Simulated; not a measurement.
# HfSi: geometry relaxation

The run: geometry relaxation of HfSi (Fm-3m, 2 atoms in the cell). Method and program: DFT PBE, scalar-relativistic, plane waves, PAW, no spin polarisation.

The structure was made by a generator, so it may or may not be a known phase. Figures and captions count atoms from 1; the log counts them from 0 in places.

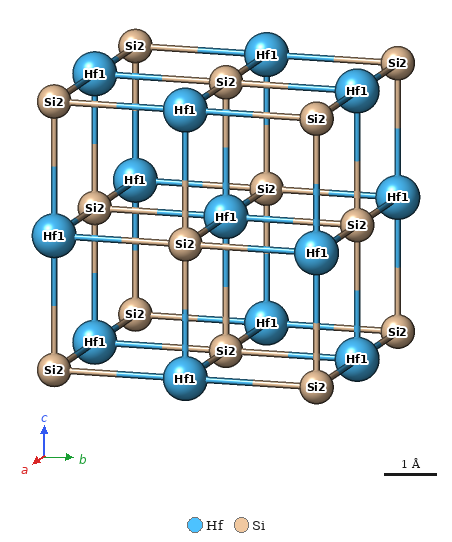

*The input geometry (ball-and-stick view of the cell 4 times as large as that of the calculation, set on its symmetry axes, seen slightly off an axis; atoms are numbered from 1 in the order of the input).*

Near neighbours in the crystal (not all of them lie inside the picture): Hf has 6 Si at 2.68 Å; Si has 6 Hf at 2.68 Å.

### Input file
```yaml
crystal:
  lattice:
    - [0.0, 2.6760279007, 2.6760279007]
    - [2.6760279007, 0.0, 2.6760279007]
    - [2.6760279007, 2.6760279007, 0.0]
  atoms:
    - { symbol: Hf, position: [0.5, 0.5, 0.5] }
    - { symbol: Si, position: [0.0, 0.0, 0.0] }
basis:
  ecutwfc: 420
kpoints:
  mp_grid: { grid: [18, 18, 18] }
hamiltonian:
  xc: pbe
scf:
  occupations: { method: gaussian, width: 0.1 }
output:
  forces: true
  stress: true
  eigenvalues: true
  write_density: true
  write_potential: true
  elf: true
  volumetric_format: npy
relax:
  adjacent_minimum: "off"
  f_tol: 0.01
  max_steps: 80
  cell: { stress_tol: 0.05 }
```

Launch command:
```bash
dft run input.yaml --threads 1 --pin off --max-ram 2560MiB --backend cpu --events-out ev --progress --plain --runs-dir out
```

### Log
```
Engine: dft, aarch64-unknown-linux-gnu
Pseudopotentials: kind: paw
Pseudopotential: Hf, paw, valence charge 26, recommended cutoff 420 eV (normal), Hf.paw
Pseudopotential: Si, paw, valence charge 4, recommended cutoff 420 eV (normal), Si.paw
Functional definition: PBE
  parameter kappa = 0.804
  parameter beta = 0.06672455060314922
  exchange = pbe_x(kappa = kappa, mu = beta*pi^2/3)
  correlation = pbe_c(beta = beta)
Crystal: 2 atoms, lattice volume = 38.327 Å³
Basis set: ecut = 420 eV, 725 PW (Γ), exchange–correlation on 54×54×54 points (8 copies of the dense FFT grid, shifted against one another)
Bands: 19, of which v1, the nominal top of the filled ones, is band 15 counted from 1 (14 counted from 0)
Symmetry: 48 space group operations
Space group: Fm-3m (ITA 225), of the structure as read, at distance tolerance 3.4e-5 Å
k-points: 195 of 5832
Non-local potential: Hf, projectors of the file, l = 0: 3, l = 1: 2, l = 2: 2, l = 3: 3
Non-local potential: Si, projectors of the file, l = 0: 2, l = 1: 2, l = 2: 2
PAW form: soft (Blöchl's): semilocal exchange-correlation on the pseudo side does not see the compensation charge
PAW one-centre angular grid: Hf, 590 points (default); XC on 64 Gauss nodes
PAW one-centre angular grid: Si, 110 points (default); XC on 64 Gauss nodes
Initial density: superposition of atomic densities (neutral atoms: chi_scale 0, normalization atom), corrected by the library's trained network
Initial wavefunctions: pseudopotential atomic-orbital guess
Functional: x = pbe(κ = 0.804, μ = 0.2195149727645171), c = pbe(β = 0.06672455060314922)
SCF iter   1: F=—  HF=-16358.297507 eV  |F-HF|=—  |Δ(HF+E_count)|=         —  Δρ=3.28e-3  dr2=5.79e-3  ethr=1.77e-3  ⟨swp⟩=4.9  Hψ=15924  notcnv=0
preconditioner: auto → Kerker (q_TF=auto, 2.619 Å⁻¹)  [metal: Δε(μ)=0.001 eV  Ē_g=16.602 eV  σ=0.100 eV  W_gap=0.00  n_scr=14 (ndim 8)  ℏωp=31.7 eV  f_vac=0.000  D(μ)=0.57/eV (n_scr^D=0)]
SCF iter   2: F=—  HF=-16358.296870 eV  |F-HF|=—  |Δ(HF+E_count)|=   6.37e-4  Δρ=1.80e-3  dr2=1.55e-3  ethr=1.93e-5  ⟨swp⟩=1.8  Hψ=5636  notcnv=0
SCF iter   3: F=—  HF=-16358.296677 eV  |F-HF|=—  |Δ(HF+E_count)|=   1.93e-4  Δρ=5.37e-4  dr2=1.16e-4  ethr=5.18e-6  ⟨swp⟩=2.0  Hψ=5839  notcnv=0
SCF iter   4: F=—  HF=-16358.296502 eV  |F-HF|=—  |Δ(HF+E_count)|=   1.75e-4  Δρ=2.14e-4  dr2=1.31e-5  ethr=3.86e-7  ⟨swp⟩=2.0  Hψ=6643  notcnv=0
SCF iter   5: F=—  HF=-16358.296502 eV  |F-HF|=—  |Δ(HF+E_count)|=   3.40e-7  Δρ=6.42e-5  dr2=1.80e-6  ethr=4.37e-8  ⟨swp⟩=2.0  Hψ=6630  notcnv=0
SCF iter   6: F=—  HF=-16358.296501 eV  |F-HF|=—  |Δ(HF+E_count)|=   5.68e-7  Δρ=1.46e-5  dr2=9.40e-8  ethr=3.33e-10  ⟨swp⟩=6.4  Hψ=25993  notcnv=0
SCF iter   7: F=-16358.296502 eV  HF=-16358.296502 eV  |F-HF|=1.01e-8  |Δ(HF+E_count)|=   1.95e-8  Δρ=4.94e-6  dr2=1.34e-8  ethr=3.13e-10  ⟨swp⟩=7.3  Hψ=22149  notcnv=0
SCF 1 converged in 7 iterations: F = -16358.296502 eV  dr2 = 1.34e-8
  greatest PAW one-centre occupation: 0.998 electrons in one spin orbital (limit 2), on the Hf atom at site 0 (counted from 0), in its partial waves of l = 3
relax step   1: F+E_penalty+E_count = -16358.29650150 eV  Δ(F+E_penalty+E_count) = +0.000e0 eV  max|allowed force component| = 3.885e-29 eV/Å  Δτ_max = 0.0000 Å  P = +0.195 GPa  Ω = 38.327 Å³  (7 SCF iters, dr2 threshold 1.00e-7 eV, accepted)
Crystal: 2 atoms, lattice volume = 38.441 Å³
Basis set: ecut = 420 eV, 749 PW (Γ), exchange–correlation on 54×54×54 points (8 copies of the dense FFT grid, shifted against one another)
Initial density: handed on by an earlier stage of this run
Initial wavefunctions: those handed on with the density
iter 1 solved again at ethr=7.74e-9 eV; its pass at ethr=3.10e-3 eV (dr2=2.32e-6 eV) is discarded
SCF iter   1: F=—  HF=-16358.296498 eV  |F-HF|=—  |Δ(HF+E_count)|=         —  Δρ=1.09e-4  dr2=2.35e-6  ethr=7.74e-9  ⟨swp⟩=3.5  Hψ=21920  notcnv=0
preconditioner: auto → Kerker (q_TF=auto, 2.618 Å⁻¹)  [metal: Δε(μ)=0.003 eV  Ē_g=16.634 eV  σ=0.100 eV  W_gap=0.02  n_scr=14 (ndim 8)  ℏωp=31.7 eV  f_vac=0.000  D(μ)=0.56/eV (n_scr^D=0)]
SCF iter   2: F=—  HF=-16358.296492 eV  |F-HF|=—  |Δ(HF+E_count)|=   6.08e-6  Δρ=5.48e-5  dr2=9.63e-7  ethr=7.74e-9  ⟨swp⟩=2.0  Hψ=5850  notcnv=0
SCF iter   3: F=—  HF=-16358.296492 eV  |F-HF|=—  |Δ(HF+E_count)|=   2.27e-7  Δρ=2.10e-5  dr2=1.40e-7  ethr=3.21e-9  ⟨swp⟩=2.0  Hψ=6613  notcnv=0
SCF iter   4: F=-16358.296491 eV  HF=-16358.296492 eV  |F-HF|=1.99e-8  |Δ(HF+E_count)|=   9.04e-8  Δρ=1.02e-5  dr2=3.75e-8  ethr=3.16e-10  ⟨swp⟩=8.3  Hψ=23638  notcnv=0
SCF 2 converged in 4 iterations: F = -16358.296491 eV  dr2 = 3.75e-8
relax step   2: F+E_penalty+E_count = -16358.29649149 eV  Δ(F+E_penalty+E_count) = +1.001e-5 eV  max|allowed force component| = 1.362e-28 eV/Å  Δτ_max = 0.0000 Å  P = -0.154 GPa  Ω = 38.441 Å³  energy of the carried Pulay correction = -2.436e-5 eV  (4 SCF iters, dr2 threshold 9.48e-8 eV, accepted)
Crystal: 2 atoms, lattice volume = 38.390 Å³
iter 1 solved again at ethr=1.50e-9 eV; its pass at ethr=3.10e-3 eV (dr2=4.50e-7 eV) is discarded
SCF iter   1: F=—  HF=-16358.296532 eV  |F-HF|=—  |Δ(HF+E_count)|=         —  Δρ=5.21e-5  dr2=4.54e-7  ethr=1.50e-9  ⟨swp⟩=3.6  Hψ=21968  notcnv=0
preconditioner: auto → Kerker (q_TF=auto, 2.618 Å⁻¹)  [metal: Δε(μ)=0.006 eV  Ē_g=16.633 eV  σ=0.100 eV  W_gap=0.03  n_scr=14 (ndim 8)  ℏωp=31.7 eV  f_vac=0.000  D(μ)=0.56/eV (n_scr^D=0)]
SCF iter   2: F=—  HF=-16358.296527 eV  |F-HF|=—  |Δ(HF+E_count)|=   5.14e-6  Δρ=2.43e-5  dr2=1.58e-7  ethr=1.50e-9  ⟨swp⟩=2.0  Hψ=5848  notcnv=0
SCF iter   3: F=—  HF=-16358.296527 eV  |F-HF|=—  |Δ(HF+E_count)|=   4.85e-8  Δρ=7.90e-6  dr2=1.76e-8  ethr=1.97e-10  ⟨swp⟩=8.1  Hψ=23502  notcnv=0
SCF iter   4: F=-16358.296527 eV  HF=-16358.296527 eV  |F-HF|=4.44e-9  |Δ(HF+E_count)|=   1.47e-8  Δρ=4.57e-6  dr2=7.12e-9  ethr=5.88e-11  ⟨swp⟩=8.5  Hψ=23390  notcnv=0
SCF 3 converged in 4 iterations: F = -16358.296527 eV  dr2 = 7.12e-9
relax step   3: F+E_penalty+E_count = -16358.29652654 eV  Δ(F+E_penalty+E_count) = -3.505e-5 eV  max|allowed force component| = 1.637e-29 eV/Å  Δτ_max = 0.0000 Å  P = -0.000 GPa  Ω = 38.390 Å³  energy of the carried Pulay correction = -1.360e-5 eV  (4 SCF iters, dr2 threshold 5.91e-8 eV, accepted)
Initial wavefunctions: pseudopotential atomic-orbital guess (no wavefunctions were taken with the density)
iter 1 solved again at ethr=5.97e-9 eV; its pass at ethr=3.10e-3 eV (dr2=1.79e-6 eV) is discarded
SCF iter   1: F=—  HF=-16358.296544 eV  |F-HF|=—  |Δ(HF+E_count)|=         —  Δρ=4.54e-6  dr2=6.75e-9  ethr=5.97e-9  ⟨swp⟩=3.6  Hψ=27569  notcnv=0
preconditioner: auto → Kerker (q_TF=auto, 2.618 Å⁻¹)  [metal: Δε(μ)=0.006 eV  Ē_g=16.634 eV  σ=0.100 eV  W_gap=0.03  n_scr=14 (ndim 8)  ℏωp=31.7 eV  f_vac=0.000  D(μ)=0.56/eV (n_scr^D=0)]
SCF iter   2: F=—  HF=-16358.296539 eV  |F-HF|=—  |Δ(HF+E_count)|=   4.90e-6  Δρ=3.10e-6  dr2=3.72e-9  ethr=2.25e-11  ⟨swp⟩=2.1  Hψ=6285  notcnv=0
SCF iter   3: F=—  HF=-16358.296539 eV  |F-HF|=—  |Δ(HF+E_count)|=  5.64e-11  Δρ=9.79e-7  dr2=4.61e-10  ethr=1.24e-11  ⟨swp⟩=2.0  Hψ=6627  notcnv=0
SCF iter   4: F=—  HF=-16358.296539 eV  |F-HF|=—  |Δ(HF+E_count)|=  1.91e-10  Δρ=5.41e-7  dr2=1.41e-10  ethr=1.54e-12  ⟨swp⟩=2.1  Hψ=5208  notcnv=0
SCF iter   5: F=-16358.296539 eV  HF=-16358.296539 eV  |F-HF|=1.64e-11  |Δ(HF+E_count)|=  5.46e-12  Δρ=2.02e-7  dr2=1.54e-11  ethr=1.00e-12  ⟨swp⟩=4.2  Hψ=19414  notcnv=0
SCF 4 converged in 5 iterations: F = -16358.296539 eV  dr2 = 1.54e-11
relax step   4: F+E_penalty+E_count = -16358.29653886 eV  Δ(F+E_penalty+E_count) = -1.232e-5 eV  max|allowed force component| = 2.304e-29 eV/Å  Δτ_max = 0.0000 Å  P = -0.000 GPa  Ω = 38.390 Å³  stress off target by 5.40e-5 GPa  SCF on the basis re-selected at this cell (its energy is not comparable with the rows above)  (5 SCF iters)
```

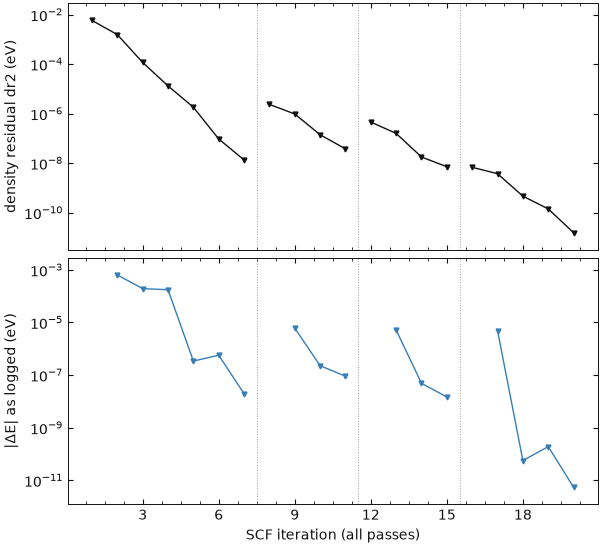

*Convergence of the self-consistent field: density residual dr2 and size of the energy change against the SCF iteration. The dotted lines part the SCF passes of the relaxation: geometry steps, rejected trials and re-solves on a re-selected basis.*

The passes take 7, 4, 4 and 5 iterations.

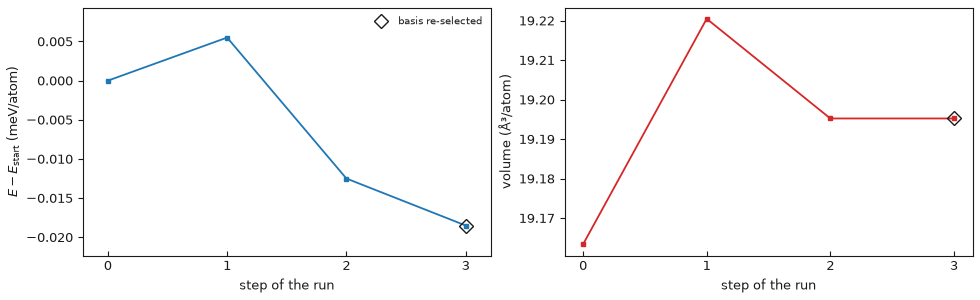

*Progress of the relaxation, step by step (the first geometry is step 0 here and step 1 in the log).*

No atom moves by more than 0.005 Å relative to the cell. The energy falls by next to nothing (0.0 meV per atom) in 2 geometry steps. All forces vanish by symmetry, so only the cell relaxes. Pressure: 0.19 GPa at the start and 0.00 GPa at the end. A last SCF at the same geometry on a re-selected plane-wave basis shifts the energy by next to nothing (0.0 meV per atom).

```
basis re-selected at this cell: Δ(F+E_penalty+E_count) = -1.232e-5 eV, ΔP = +0.000 GPa vs the last step (what re-selecting the basis moved, of the pressure what is left beyond the Pulay correction that the steps carried, after the strain that the cell walked since its last selection, with what the two solves' SCF thresholds leave and, on support functions, any second-order correction that the steps lacked; it is no measure of the basis error at this ecutwfc). This SCF's stress stands 5.40e-5 GPa from its target on what of the cell is left free (relax.cell.stress_tol is 5.00e-2 GPa) and its largest allowed force component is 2.30e-29 eV/Å (relax.f_tol is 1.00e-2 eV/Å): within both
SCF converged after 5 iterations
Free energy (F): -16358.296539 eV
Harris-Foulkes:  -16358.296539 eV  (|F-HF|=1.64e-11)
Internal energy: -16358.293734 eV  (E = F + TS)
E sigma→0 (E₀):  -16358.295137 eV
Entropy (-TS):   -0.002804 eV (-1.402 meV/atom)
Fermi energy:    15.023194 eV
--- Per-component energies (eV) ---
  E_band       = -55.595052
  E_kinetic    = 463.069573
  E_local      = -6066.063659  (includes V_loc(G=0)·N_el)
  E_nonlocal   = -1217.897282
  E_hartree    = 2827.758740
  E_xc         = -355.322940
  E_vxc        = -313.169818  (∫ρ·V_xc dr)
  E_paw        = -7439.360916  (= ΣΔE_a)
  E_vpaw       = 1422.948801  (= ΣTr[D̂ρ^β])
  E_aug_tail   = 0.000005  (compensation charges beyond the density's cutoff)
  E_ewald      = -4570.477256
  E_smearing   = -0.002804  (= −TS)
  E_closure    = 0.000000  (closes the sum)
  Σ components = -16358.296539   (vs F -16358.296539, Δ=0.00e0)
--- Forces (eV/Å), atoms counted from 1 ---
  atom   1  Hf     0.00000000     0.00000000     0.00000000
  atom   2  Si     0.00000000     0.00000000     0.00000000
  max |Σ_I F_I| component: 4.65e-29 eV/Å
--- Stress (GPa, compression-positive) ---
       -0.000054      -0.000000      -0.000000
       -0.000000      -0.000054      -0.000000
       -0.000000      -0.000000      -0.000054
  P = ⅓ Tr σ = -0.0001 GPa (-0.001 kbar)
--- Band table (eV; the first three rows and the last of 195) ---
  k-point 0: bands = ["-46.9957", "-15.6158", "-15.6158", "-15.6158", "2.9930", "3.0098", "3.0098", "3.0098", "3.0264", "3.0264", "3.0264", "4.7350", "15.2151", "15.2151", "15.2151", "15.9420", "15.9420", "17.4349", "17.4349"]
  k-point 1: bands = ["-46.9955", "-15.6206", "-15.6164", "-15.6164", "2.9933", "3.0094", "3.0103", "3.0103", "3.0259", "3.0259", "3.0264", "4.7925", "15.0292", "15.2022", "15.2022", "15.7291", "15.7291", "17.4129", "17.7828"]
  k-point 2: bands = ["-46.9951", "-15.6343", "-15.6182", "-15.6182", "2.9942", "3.0082", "3.0116", "3.0116", "3.0244", "3.0244", "3.0265", "4.9633", "14.5305", "14.9406", "14.9406", "15.6317", "15.6317", "17.3628", "18.5050"]
  k-point 194: bands = ["-46.9890", "-15.7196", "-15.7055", "-15.6745", "3.0080", "3.0108", "3.0112", "3.0114", "3.0190", "3.0242", "3.0244", "7.8051", "12.1165", "12.2706", "12.4520", "17.3558", "17.3948", "18.0273", "19.0404"]
--- Relaxed structure (3 steps of the walk, 3 accepted, 1 SCFs on fresh bases) ---
  F+E_penalty+E_count = -16358.29653886 eV   max|allowed force component| = 2.304e-29 eV/Å   (the final SCF, on the basis selected at the relaxed cell)
  cell:  # Å, volume = 38.3905 Å³
    - [1.91077208781859e-33, 2.677510117574039, 2.677510117574039]
    - [2.677510117574039, 9.171669659212062e-34, 2.677510117574039]
    - [2.677510117574039, 2.677510117574039, 4.5859105844334705e-34]
  atoms:
    - { symbol: Hf, position: [0.5, 0.5, 0.5] }
    - { symbol: Si, position: [-2.1084880614100677e-37, 7.731122895146084e-37, 8.668228700959664e-37] }
```

### Trajectory as extended XYZ (Å, eV, eV/Å), 4 frames, from step=1 to step=4
```
2
Lattice="0.0000 2.6760 2.6760 2.6760 0.0000 2.6760 2.6760 2.6760 0.0000" Properties=species:S:1:pos:R:3:forces:R:3 step=1 energy=-16358.29650 pressure_GPa=0.19
Hf    2.6760    2.6760    2.6760    0.0000   0.0000   0.0000
Si    0.0000    0.0000    0.0000    0.0000   0.0000   0.0000
2
Lattice="0.0000 2.6787 2.6787 2.6787 0.0000 2.6787 2.6787 2.6787 0.0000" Properties=species:S:1:pos:R:3:forces:R:3 step=2 energy=-16358.29649 pressure_GPa=-0.15
Hf    2.6787    2.6787    2.6787    0.0000   0.0000   0.0000
Si    0.0000    0.0000    0.0000    0.0000   0.0000   0.0000
2
Lattice="0.0000 2.6775 2.6775 2.6775 0.0000 2.6775 2.6775 2.6775 0.0000" Properties=species:S:1:pos:R:3:forces:R:3 step=3 energy=-16358.29653 pressure_GPa=-0.00
Hf    2.6775    2.6775    2.6775    0.0000   0.0000   0.0000
Si    0.0000    0.0000    0.0000    0.0000   0.0000   0.0000
2
Lattice="0.0000 2.6775 2.6775 2.6775 0.0000 2.6775 2.6775 2.6775 0.0000" Properties=species:S:1:pos:R:3:forces:R:3 step=4 energy=-16358.29654 pressure_GPa=-0.00
Hf    2.6775    2.6775    2.6775    0.0000   0.0000   0.0000
Si    0.0000    0.0000    0.0000    0.0000   0.0000   0.0000
```

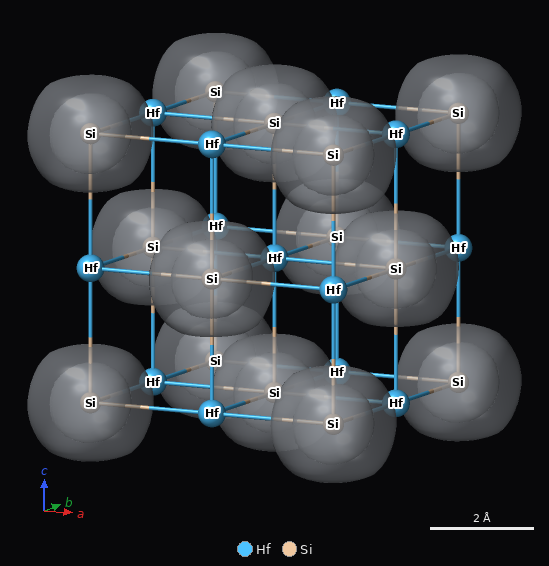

*Isosurface of the electron localisation function at 0.7 (grey), seen slightly off an axis. Only the valence region is drawn (cores and ρ < 0.01 e/Å³ removed). Sticks mark near contacts. The outline is the cell set on symmetry axes.*

Values along some short contacts: Hf–Si (2.68 Å): the ELF is about 0.40 at the midpoint (a polar contact without a shared pair, in a metal). The plotted fields are those of the smooth pseudo-waves, so they aren't physical inside the PAW spheres.

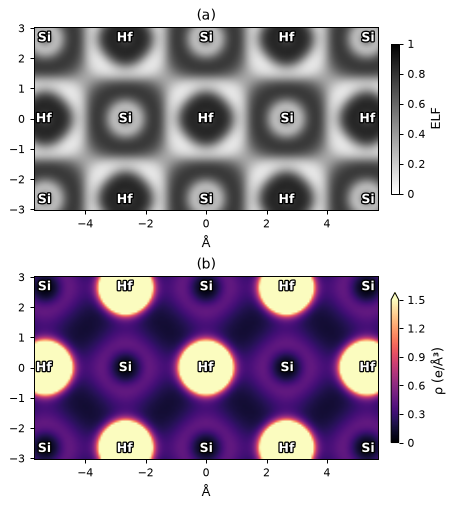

*(a) electron localisation function; (b) valence pseudo-density on the (100) plane of the conventional cell.*

The section cuts through Hf and Si sites. Hf–Si (2.68 Å): ρ is about 0.34 e/Å³ halfway; the ELF is about 0.40 at the midpoint (no shared pair; the contact is polar). Away from the nuclei the density in this plane falls to 0.15 e/Å³ at its lowest. The strong features right at Hf lie inside the PAW spheres (semicore, d or f shells) and say nothing about bonding.

### Summary

- outcome: converged
- space group (tolerance 0.01 Å): Fm-3m (225)
- electrons treated: 30
- free energy: −16358.2965 eV
- Fermi energy: 15.023 eV
- gap on the k-point mesh: none (metallic)
- pressure: 0.00 GPa
- final volume: 38.39 Å³
- largest force (length of the vector) at the end: under 0.001 eV/Å
- final cell: a = 3.787 Å, b = 3.787 Å, c = 3.787 Å, α = 60.00°, β = 60.00°, γ = 60.00°
- hardware: 1 thread of Arm Neoverse V1, 24 GiB of memory available, shared host
- wall time: 37 s
- peak memory: 0.42 GiB

### Remarks

Spin–orbit coupling is left out, which matters for Hf.
